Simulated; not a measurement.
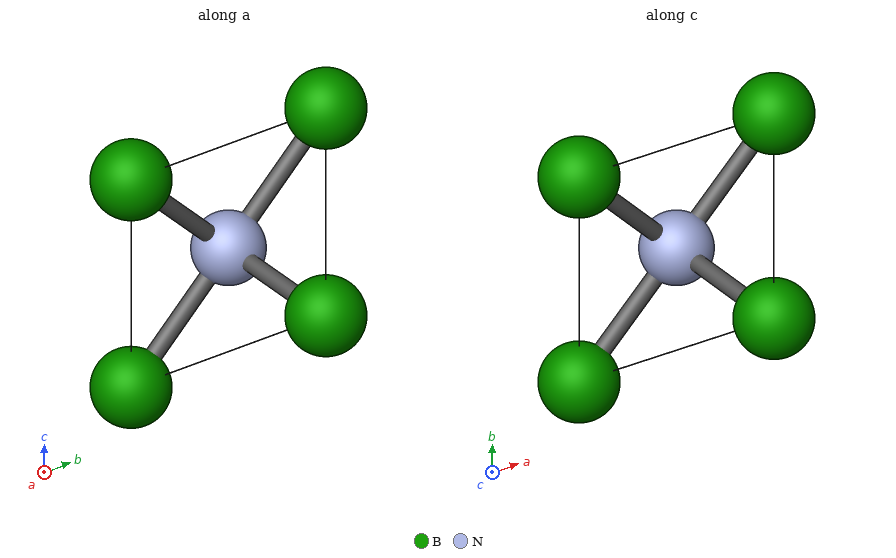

An orthographic ball-and-stick view of the structure, along the a axis and along the c axis. The lines enclose the simulation cell; boundary atoms appear with their images.

Here is the input:
```yaml
crystal:
  lattice:
    - [0.0, 1.7920903222, 1.745825935]
    - [1.7920903222, 0.0, 1.745825935]
    - [1.7920903222, 1.7920903222, 0.0]
  atoms:
    - { symbol: B, position: [0.0, 0.0, 0.0] }
    - { symbol: "N", position: [0.5, 0.5, 0.5] }
kpoints:
  mp_grid: { grid: [8, 8, 8] }
  band_path:
    path:
      - [0.0, 0.0, 0.0]
      - [0.5, 0.0, 0.5]
      - [0.625, 0.25, 0.625]
      - [0.375, 0.375, 0.75]
      - [0.5, 0.5, 0.5]
      - [0.5, 0.25, 0.75]
      - [0.0, 0.1666666667, -0.1666666667]
    npoints: 1
hamiltonian:
  xc: hse06
scf:
  occupations: { method: fixed }
  n_extra_bands: 4
output:
  forces: true
  stress: true
  eigenvalues: true
```

Theory: DFT, HSE06, plane waves, PAW. Numerical settings: wavefunction cutoff 420 eV, an 8×8×8 k-point grid, no spin polarisation.

Question: Is the electronic structure metallic or gapped?

Answer: A semiconductor at this level, with a gap of 1.38 eV, indirect; the smallest direct gap is 6.76 eV.

Question: Give the pressure and its sign.

Answer: The computed pressure is -26.6 GPa (stretched: it would shrink). The stress isn't hydrostatic: its largest component is 27.6 GPa in size.

Its origin is a structure type filled with these elements by a generator (whether the compound takes this form wasn't checked). The cell was then strained or its atoms displaced on purpose. An electronic-structure calculation with the program was run on it.

At this level of theory the cell isn't at rest (stretched, at -27 GPa), so its distances can differ from those at equilibrium, the more so the softer the solid.

The HSE06 single point behind this (2 atoms in its input) took 8.1 s (wall time) on 4 threads (processor not recorded). The program was a development build.
